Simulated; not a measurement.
System: Al₃GaN₄, space group P-4m2 (No. 115) (cell built by us, not taken from a database).

Input file:
```
crystal:
  lattice:
    - [3.1418866296, 0.0, 0.0]
    - [0.0, 3.1418866296, 0.0]
    - [0.0, 0.0, 8.8608048424]
  atoms:
    - { symbol: Al, position: [0.5, 0.5, 0.2541765031] }
    - { symbol: Al, position: [0.0, 0.0, 0.5] }
    - { symbol: Al, position: [0.5, 0.5, 0.7458234969] }
    - { symbol: Ga, position: [0.0, 0.0, 0.0] }
    - { symbol: "N", position: [0.5, 0.0, 0.1327975418] }
    - { symbol: "N", position: [0.0, 0.5, 0.3769733358] }
    - { symbol: "N", position: [0.5, 0.0, 0.6230266642] }
    - { symbol: "N", position: [0.0, 0.5, 0.8672024582] }
basis:
  ecutwfc: 420
kpoints:
  mp_grid: { grid: [8, 8, 4] }
hamiltonian:
  xc: pbe
scf:
  occupations: { method: fixed }
output:
  eigenvalues: true
phonons:
  method: dfpt
  dielectric: true
  rigid_motions: translations
  eigenvectors: true
  qmesh: [2, 2, 1]
  temperatures: { t_max: 1000, t_step: 100 }
  qpath:
    path:
      - [[0.0, 0.0, 0.0], [0.0, 0.5, 0.0], [0.5, 0.5, 0.0], [0.0, 0.0, 0.0], [0.0, 0.0, 0.5], [0.0, 0.5, 0.5], [0.5, 0.5, 0.5], [0.0, 0.0, 0.5]]
      - [[0.0, 0.5, 0.0], [0.0, 0.5, 0.5]]
      - [[0.5, 0.5, 0.0], [0.5, 0.5, 0.5]]
    npoints: 8
```

Launched with:
```bash
dft run input.yaml --threads 4 --pin off --max-ram 8192MiB --backend cpu --events-out ev --progress --plain --runs-dir out
```

Computed with an electronic-structure code: harmonic phonon frequencies at the irreducible points of a q mesh with atoms at rest in the given cell, q in fractions of the reciprocal cell vectors, no long-range term at q = 0, imaginary frequencies are negative, the first points where there are many; plane waves with PAW datasets. Level: PBE, no spin polarisation.

- wave cutoff: 420 eV
- k mesh: 8×8×4
- occupations: fixed
- pressure: 0 GPa
- phonon method: linear response
- q mesh: 2×2×1

What does the calculation give for the phonon frequencies at several wave vectors (in fractions of the reciprocal vectors of the given cell)?

No frequency is imaginary, so the structure is stable to these displacements at the wave vectors computed. The highest mode among the wave vectors computed lies at 797.4 cm⁻¹, at (0 0 0) (at the zone centre itself the field of polar modes is left out).

```
           at  frequency (cm⁻¹)
      (0 0 0)               0.0
      (0 0 0)               0.0
      (0 0 0)               0.0
      (0 0 0)             181.0
      (0 0 0)             181.0
      (0 0 0)             235.0
      (0 0 0)             235.0
      (0 0 0)             270.9
      (0 0 0)             308.4
      (0 0 0)             308.4
      (0 0 0)             340.5
      (0 0 0)             505.8
      (0 0 0)             557.3
      (0 0 0)             557.3
      (0 0 0)             611.5
      (0 0 0)             631.5
      (0 0 0)             631.5
      (0 0 0)             636.3
      (0 0 0)             636.3
      (0 0 0)             649.0
      (0 0 0)             649.0
      (0 0 0)             682.6
      (0 0 0)             765.3
      (0 0 0)             797.4
   (0 -0.5 0)             141.1
   (0 -0.5 0)             169.0
   (0 -0.5 0)             194.0
   (0 -0.5 0)             217.9
   (0 -0.5 0)             236.7
   (0 -0.5 0)             237.8
   (0 -0.5 0)             294.9
   (0 -0.5 0)             316.8
   (0 -0.5 0)             365.0
   (0 -0.5 0)             433.1
   (0 -0.5 0)             513.7
   (0 -0.5 0)             525.7
   (0 -0.5 0)             541.6
   (0 -0.5 0)             600.5
   (0 -0.5 0)             612.7
   (0 -0.5 0)             619.4
   (0 -0.5 0)             622.8
   (0 -0.5 0)             637.4
   (0 -0.5 0)             643.2
   (0 -0.5 0)             647.4
   (0 -0.5 0)             687.0
   (0 -0.5 0)             700.0
   (0 -0.5 0)             719.5
   (0 -0.5 0)             729.2
(-0.5 -0.5 0)             196.7
(-0.5 -0.5 0)             238.3
(-0.5 -0.5 0)             238.3
(-0.5 -0.5 0)             328.5
(-0.5 -0.5 0)             345.6
(-0.5 -0.5 0)             356.8
(-0.5 -0.5 0)             368.6
(-0.5 -0.5 0)             368.6
(-0.5 -0.5 0)             453.6
(-0.5 -0.5 0)             453.6
(-0.5 -0.5 0)             544.4
(-0.5 -0.5 0)             544.4
```
(the first 60 of 72 rows)

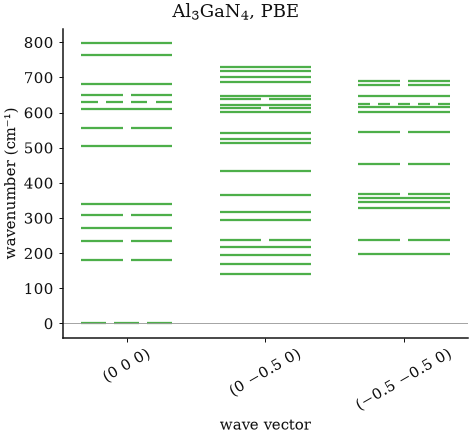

Imaginary frequencies are drawn as negative.

Caveats: response not fully shown to be converged on the k mesh.

Run time: the PBE phonon run behind this took 1.9 min (wall time) on 4 threads of AMD EPYC 9R45 (Zen 5), with a peak memory of 1.7 GiB. The host was shared, so the time is rough. The program was a development build.
